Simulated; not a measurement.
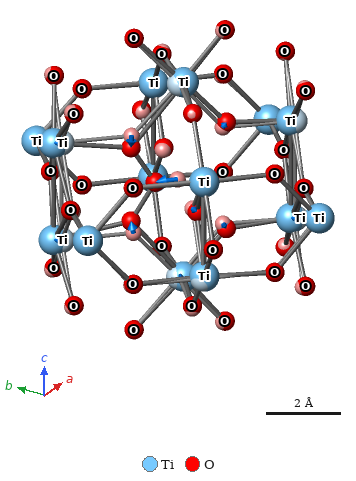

This is a relaxation of a defect cell of composition Ti23O49 (cell charge +2). The starting structure is drawn faded, the final one solid; blue arrows show the displacements, at their true length.

Style: ball-and-stick. Shown: the atoms within 5.0 Å of the atom that moves most (axes of the cell of the calculation (origin shifted)), from a free direction.

These are results of DFT, PBEsol, PAW, plane waves, not measurements. (plane-wave cutoff 420 eV; k-point mesh 1 × 1 × 1; mesh shifted by (0.25, 0.25, 0.25); collinear spin; atoms relaxed in a fixed cell; force threshold 0.03 eV/Å; at most 80 steps)

**What happened in the run?**

An O atom moves most: 0.63 Å along [−1 1 0]. Largest moves by element: O 0.63 Å, Ti 0.27 Å. The cell doesn't change. Near-neighbour distances that change, for instance: O–O 1.939 → 1.301 Å, O–Ti 1.957 → 2.352 Å, O–Ti 1.984 → 2.353 Å, O–Ti 1.961 → 2.194 Å. New near contacts form, among them: O–O (1.93 → 1.30 Å), O–O (1.94 → 1.30 Å). Among the angles between lasting bonds that change: Ti–O–Ti 132.9° → 119.4°, Ti–O–Ti 130.4° → 119.5°, Ti–O–Ti 96.2° → 103.7°. The energy falls by 3.899 eV per cell of the calculation in 14 accepted moves (16 points after the start). Largest force component: 1.1 eV/Å at the start, 0.014 eV/Å at the end. The line search rejected the trial steps at points 6, 14 of the run, counted from 0. The program noted that the starting moments weren't kept. Cost: 37 s on 1 × NVIDIA GB300 Max-Q with 8 threads of Arm Neoverse-V2, peak memory 2 GiB.

Limits of the set-up: the cell is charged, on a uniform background, and energies carry no finite-size correction.
